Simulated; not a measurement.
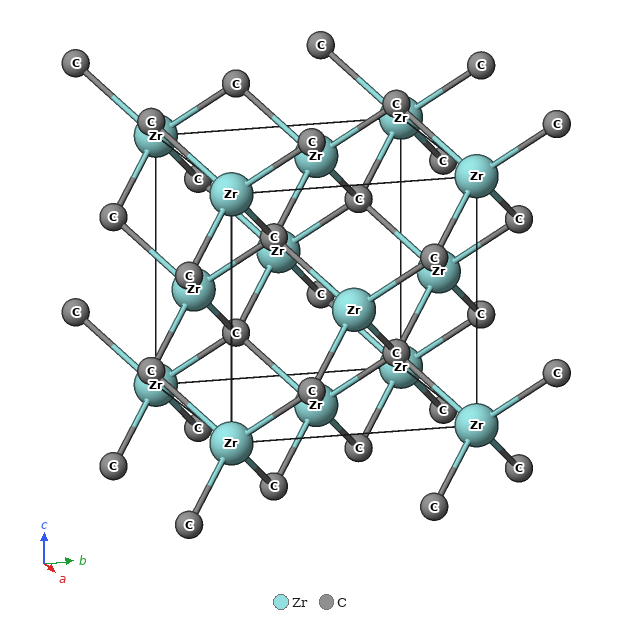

A ball-and-stick rendering, viewed slightly off an axis. The frame is the conventional unit cell; atoms at its boundary are shown with their periodic copies. A few atoms beyond the faces are included. Cell: a = 5.09 Å, b = 5.09 Å, c = 5.09 Å, α = 90.00°, β = 90.00°, γ = 90.00°.

Source of the structure: a structure type filled with these elements by a generator (whether the compound takes this form wasn't checked). Earlier steps of the study may have refined or changed the cell and positions. The program was used for an electronic-structure calculation on it.

### What can be read from this drawing?

Formula: ZrC. The lattice is face-centred cubic and the space group F-43m (No. 216). Its structure type: zinc blende (sphalerite type). The cell comprises 4 formula units: 4 Zr, 4 C. Zr is coordinated by four C in a tetrahedral arrangement at about 2.2 Å. C bonds to four Zr in a tetrahedral arrangement at about 2.2 Å. Some metal-metal contacts may not be counted. The bonds build a three-dimensional framework.

Calculation details: DFT PBE, scalar-relativistic, plane waves, PAW; cutoff 420 eV, k-points about 0.18 Å⁻¹ apart, Gaussian smearing of 0.02 eV, no spin polarisation.

### Is the electronic structure metallic or gapped?

A semiconductor at this level, with a gap of 0.48 eV, indirect.

### List the Bader charges.

Zr +1.89 e; C -1.89 e.

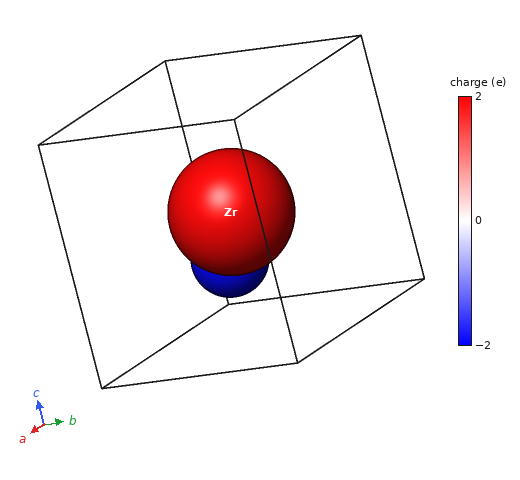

The atoms coloured by those charges. The run's cell of 2 atoms is drawn, so axes and origin can differ from the first picture.

### Do the forces and the stress vanish for this geometry?

Yes. All forces vanish to within 0.01 eV/Å. The pressure is 0.0 GPa, close to zero.

Cost: the PBE single point behind this (2 atoms in its input) needed 38 s of wall time on one thread of AMD EPYC 7R43 (Zen 3), with a peak memory of 0.41 GiB. Launch command: `dft run input.yaml --threads 1 --pin off --max-ram 2048MiB --backend cpu --events-out ev --progress --plain --runs-dir out`. The host was shared, so the time is rough. The program was a development build.
